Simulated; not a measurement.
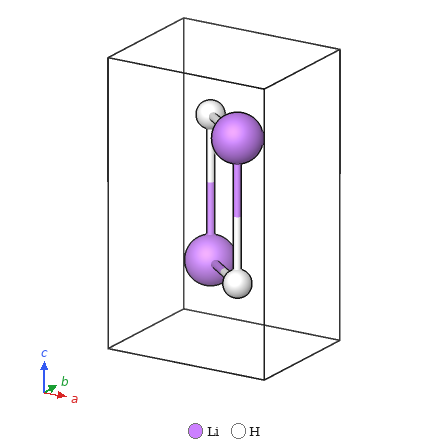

System: LiH, space group P6_3/mmc (No. 194) (cell built by us, not taken from a database). The picture shows the conventional cell.

Starting cell:
```yaml
crystal:
  lattice:
    - [3.23453, 0.00000, 0.00000]
    - [-1.61726, 2.80118, 0.00000]
    - [0.00000, 0.00000, 4.04308]
  atoms:
    - { symbol: Li, position: [0.33333, 0.66667, 0.25000] }
    - { symbol: Li, position: [0.66667, 0.33333, 0.75000] }
    - { symbol: H, position: [0.66667, 0.33333, 0.25000] }
    - { symbol: H, position: [0.33333, 0.66667, 0.75000] }
```

Calculation: perturbation theory at the zone centre of a relaxed insulator, optical modes (intensities summed over a level), dielectric tensors and Born charges, a negative frequency is imaginary, spin-unpolarised plane waves. Level: PBEsol.

periodic directions 3; potentials PAW; wave cutoff 420 eV; k mesh 9×9×6.

Predict the infrared spectrum of the zone-centre phonons.

The strongest infrared line is at 911.8 cm⁻¹, followed by 458.5 (92 % of it).

```
frequency (cm⁻¹)  degeneracy  infrared ((debye/Å)²/amu)
           344.8           2                          0
           407.7           1                          0
           458.5           1                       57.5
           911.8           2                       62.7
           959.8           1                          0
          1001.3           2                          0
```

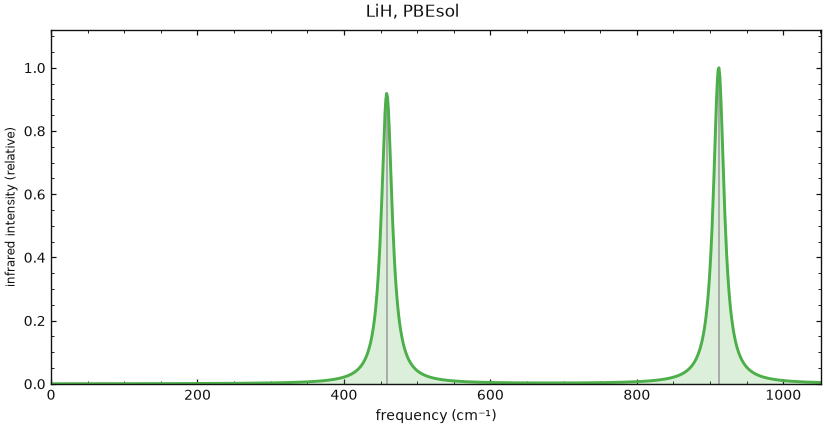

Lines are broadened by Lorentzians of 18 cm⁻¹ full width; the spectrum is scaled to its strongest line. These are zero-field (TO) frequencies; inactive modes don't show.

Note: response not fully shown to be converged on the k mesh.

Run time: the PBEsol phonon run behind this took 98 s on 2 threads (processor not recorded). The program was a development build.
